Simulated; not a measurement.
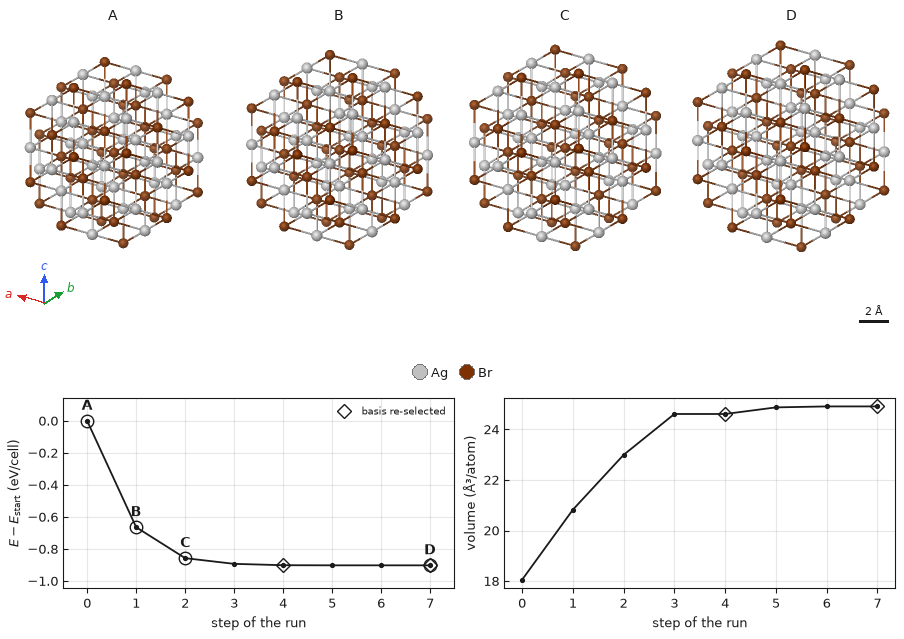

Frames of a relaxation of crystalline AgBr (a generated structure, set up in Fm-3m), marked on the history of the run. A ball-and-stick model of the conventional cell (4 times the calculation's cell), seen from a free direction. Lengths and directions refer to the drawn axes.

Case: cell and atoms relaxed from a first guess.

All numbers below come from DFT, PBE, PAW with the program's default frozen-core files, scalar-relativistic. Set-up: plane-wave cutoff 420 eV; k-point mesh 13 × 13 × 13; occupations fermi dirac; smearing width 0.03 eV; no spin polarisation; cell and atoms relaxed; force threshold 0.005 eV/Å; at most 80 steps.

### Describe the path.

The energy falls by 0.902 eV per cell of the calculation in 5 accepted moves (7 points after the start). All forces vanish by symmetry, so only the cell relaxes. Pressure: 29.49 GPa at the start and 0.00 GPa at the end. The SCF was repeated twice at an unchanged geometry on a basis and grid sized afresh for the cell, which shifted the energy by 8.5 meV per cell of the calculation at most. No atom moves by more than 0.005 Å relative to the cell. Cell: a = b = c 5.246 → 5.841 Å (+11.3 %). Volume +38.0 %. Near-neighbour distances that change, for instance: Ag–Br 2.623 → 2.920 Å. The space group stays Fm-3m (No. 225). Energy changes below include the shifts from bases selected anew. From step 0 to 1: volume +15.3 %, energy −0.664 eV per cell of the calculation. From step 1 to 2: volume +10.4 %, energy −0.193 eV per cell of the calculation. From step 2 to 7: volume +8.3 %, energy −44.9 meV per cell of the calculation.

Time and hardware: the run behind this (2 atoms in its input) took 22 s of wall time on one thread of Arm Neoverse V1, with a peak memory of 0.37 GiB. Command: `dft run input.yaml --threads 1 --pin off --max-ram 2048MiB --backend cpu --events-out ev --progress --plain --runs-dir out`. The host was shared, and the program was a development build.
